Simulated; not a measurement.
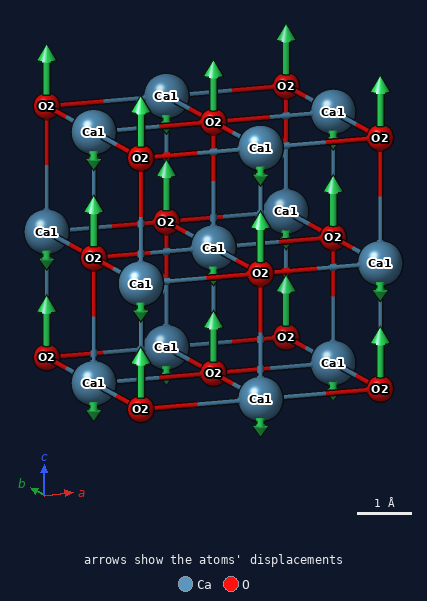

One vibrational mode of crystalline CaO (a generated structure) at the zone centre. Displacements are drawn as green arrows; their common scale and sign are arbitrary. A ball-and-stick model of the conventional cell (4 times the calculation's cell), seen slightly off an axis. Lengths and directions refer to the drawn axes.

The calculation used DFT PBE, scalar-relativistic, plane waves, PAW.

Input file:
```yaml
crystal:
  lattice:
    - [0.0, 2.4154548807, 2.4154548807]
    - [2.4154548807, 0.0, 2.4154548807]
    - [2.4154548807, 2.4154548807, 0.0]
  atoms:
    - { symbol: Ca, position: [0.5, 0.5, 0.5] }
    - { symbol: O, position: [0.0, 0.0, 0.0] }
basis:
  ecutwfc: 420
kpoints:
  mp_grid: { grid: [8, 8, 8] }
hamiltonian:
  xc: pbe
scf:
  occupations: { method: fixed }
output:
  eigenvalues: true
phonons:
  method: dfpt
  dielectric: true
  rigid_motions: translations
  eigenvectors: true
  qmesh: [4, 4, 4]
  temperatures: { t_max: 1000, t_step: 100 }
  qpath:
    path:
      - [[0.0, 0.0, 0.0], [0.5, 0.0, 0.5], [0.625, 0.25, 0.625]]
      - [[0.375, 0.375, 0.75], [0.0, 0.0, 0.0], [0.5, 0.5, 0.5], [0.5, 0.25, 0.75], [0.5, 0.0, 0.5]]
    npoints: 8
```

Launched with:
```bash
dft run input.yaml --threads 1 --pin off --max-ram 2048MiB --backend cpu --events-out ev --progress --plain --runs-dir out
```

Frequencies are those without the non-analytic (LO–TO) term.

Question: Describe the mode and give its frequency.

Answer: This is the T₁u mode (triply degenerate; one member of the set is drawn) at 31.7 meV, the only optical level, infrared-active by symmetry. The O sublattice moves against the Ca sublattice, along c; it stretches short Ca–O bonds (2.42 Å); the kinetic energy is shared as O 71 %, Ca 29 %. Its infrared intensity is 33 (D/Å)²/amu for the set. The value is the transverse one; the longitudinal partner lies at 537 cm⁻¹.

Run time: the PBE phonon run behind this took 1.9 min of wall time on one thread of Arm Neoverse V2, with a peak memory of 0.7 GiB. The host was shared, so the time is rough. The program was a development build.
